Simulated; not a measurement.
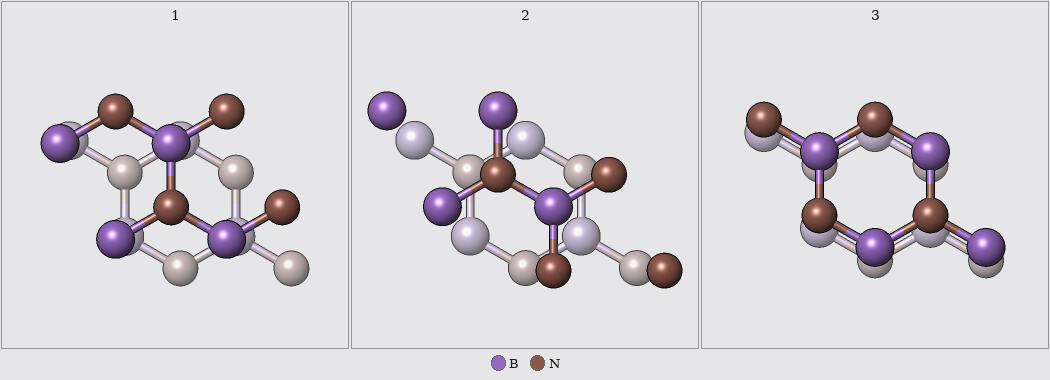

A bilayer of two BN sheets of the honeycomb type, the upper one turned by 180 degrees about the normal (4 atoms in the cell). The upper layer of a bilayer is slid over the lower one; relaxed at each slide: the heights of all atoms; the origin of the map has B3 above B1. Places are given modulo a cell vector. The map is drawn in real space over the plane of the slide. Grid: 6 × 6 points; 10 points were computed and 26 follow by symmetry. All energies are given in meV/Å² relative to the lowest grid point. Computed with DFT PBE+D3(BJ), scalar-relativistic, plane waves, PAW. Settings: cutoff 420 eV, k-mesh 12×12×1, gaussian smearing 0.05 eV, no spin polarisation.

The numbered pictures are structures from this grid. They are seen from 5° off the normal. The lower layer is drawn fainter.

Rank them by energy, lowest first.

3, at (2/6, 4/6) of the cell vectors: 0.00 meV/Å²; 1, at (5/6, 5/6) of the cell vectors: 0.92 meV/Å²; 2, at (5/6, 1/6) of the cell vectors: 1.97 meV/Å².

The map, with the structures marked:

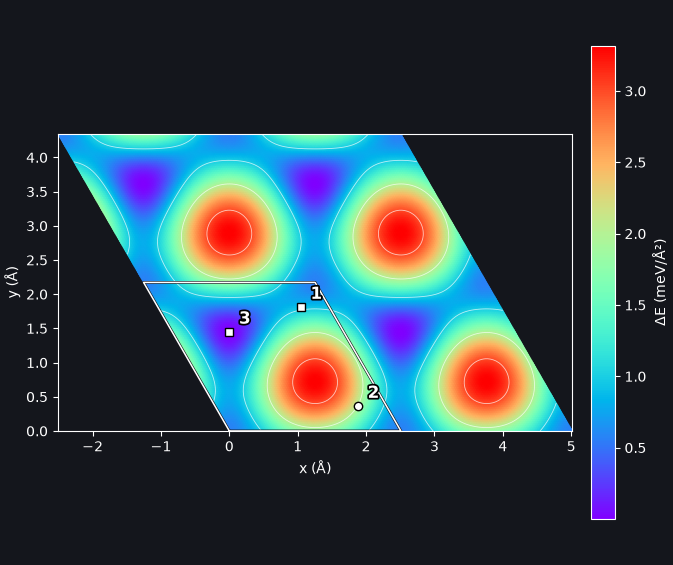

In the figure: a smooth colour map with a few white contour lines, the outline of one cell of the 2 × 2 shown. Between grid points the surface is interpolated.

Time and hardware: a run of the calculation behind this (4 atoms in its input) took 4.3 min of wall time on one thread of Intel Xeon Platinum 8259CL (Skylake/Cascade Lake). The command was `dft run input.yaml --threads 1 --pin off --max-ram 3072MiB --backend cpu --events-out ev --progress --plain --runs-dir out`. The host was shared, so the time is rough. The program was a development build.
